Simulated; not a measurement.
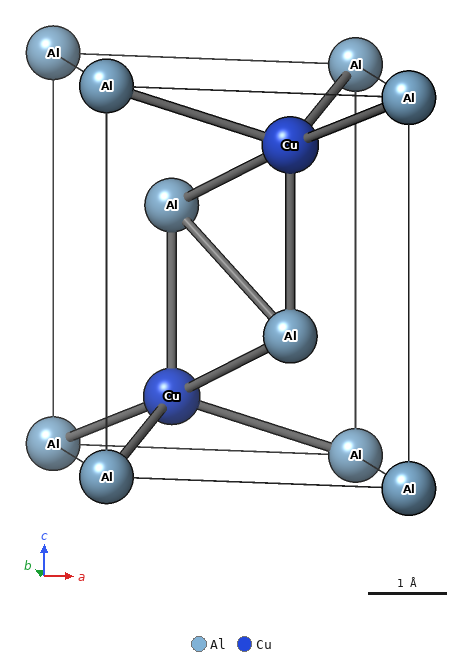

Normal modes of crystalline Al3Cu2 (a generated structure), space group P-3m1 (No. 164), at the zone centre. A ball-and-stick model of the cell of the calculation, seen from a free direction.

These are results of DFT PBE, scalar-relativistic, plane waves, PAW, not measurements. Set-up: plane-wave cutoff 420 eV; k-point mesh 12 × 12 × 8; occupations fermi dirac; smearing width 0.15 eV; no spin polarisation.

The frequencies depend somewhat on the k-mesh and the smearing.

Q: Give the spectrum at this point.

A: The calculation's cell holds 5 atoms, so there are 12 optical modes, in 8 levels. The optical modes span 2E_g + 2A₁g + 2A₂u + 2E_u. No level is unstable.

```csv
level,symmetry,frequency (cm⁻¹),activity
1,E_g,116,Raman-active
2,A₁g,146,Raman-active
3,A₂u,173,infrared-active
4,E_u,190,infrared-active
5,E_g,258,Raman-active
6,E_u,305,infrared-active
7,A₂u,308,infrared-active
8,A₁g,339,Raman-active
```

The crystal is a metal, so free carriers screen the infrared response.

The modes drawn as arrows (one member of each degenerate set), 6 of the levels:

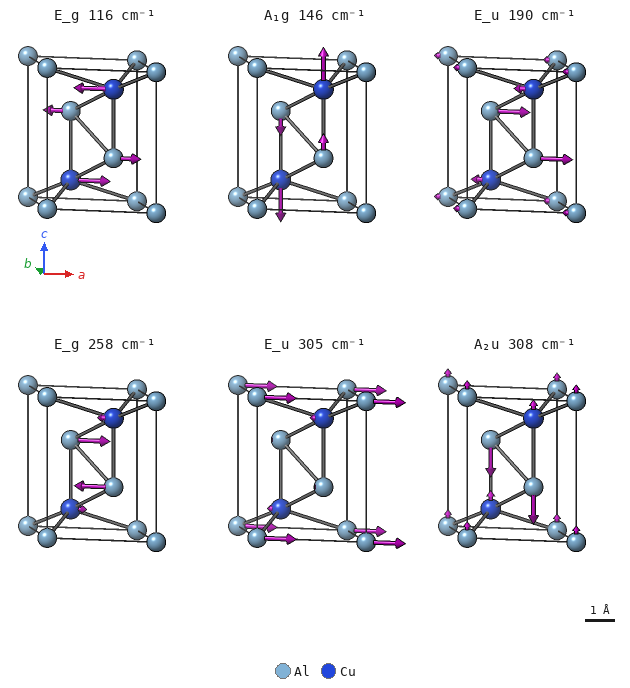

The PBE phonon run behind this took 18 min of wall time on one thread of Arm Neoverse V2, with a peak memory of 1.7 GiB. Command: `dft run input.yaml --threads 1 --pin off --max-ram 2560MiB --backend cpu --events-out ev --progress --plain --runs-dir out`. The host was shared, so the time is rough. The program was a development build.
